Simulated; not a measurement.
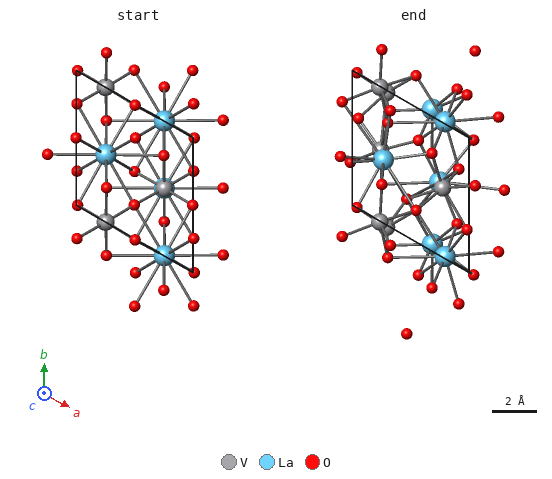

The structure of a defect cell of composition LaVO$_{3}$ before (left) and after (right) a relaxation, at one scale.

The picture is a ball-and-stick view of the cell of the calculation (origin shifted), seen along the c axis.

Atoms near the defect were shaken at random by about 0.03 Å in each direction, so part of the fall in energy undoes that.

Theory: DFT PBEsol, scalar-relativistic, plane waves, PAW. Settings: plane-wave cutoff 420 eV; k-point mesh 4 × 4 × 4; occupations gaussian; smearing width 0.05 eV; mesh shifted by (0.5, 0.5, 0.5); collinear spin; atoms relaxed in a fixed cell; force threshold 0.03 eV/Å; at most 40 steps.

Describe what moved and what it gained.

Answer. The atom that moves furthest is an O atom (1.30 Å roughly along [0 −3 −1]). Largest moves by element: O 1.30 Å, V 0.99 Å, La 0.66 Å. The cell doesn't change. Near-neighbour distances that change, for instance: La–O 4.272 → 2.654 Å, La–O 2.727 → 4.013 Å, O–V 1.880 → 2.968 Å, La–O 2.744 → 3.818 Å. New near contacts form, among them: La–O (4.27 → 2.65 Å), O–V (2.64 → 1.86 Å), O–V (2.66 → 1.91 Å), O–V (2.69 → 2.14 Å). Near contacts open, among them: La–O (2.68 → 3.50 Å), La–O (2.68 → 3.65 Å), La–O (2.69 → 3.58 Å), La–O (2.73 → 3.67 Å). Bond angles that change, for instance: La–O–V 179.4° → 109.9°, La–O–La 178.3° → 122.8°, La–O–V 178.8° → 124.0°. Over 23 accepted moves (26 points after the start) the energy falls by 10.219 eV per cell of the calculation. The largest force component goes from 10 to 0.012 eV/Å. The line search rejected the trial steps at points 11, 20, 23 of the run, counted from 0. The program noted that the starting moments weren't kept. The run took 7.7 min on 8 threads of AMD EPYC 9R45 96-Core Processor (Zen 5), on a shared host, peak memory 2.1 GiB.

Limits of the set-up: the periodic images lie only 6.6 Å apart, so the values are limited by the cell's size.
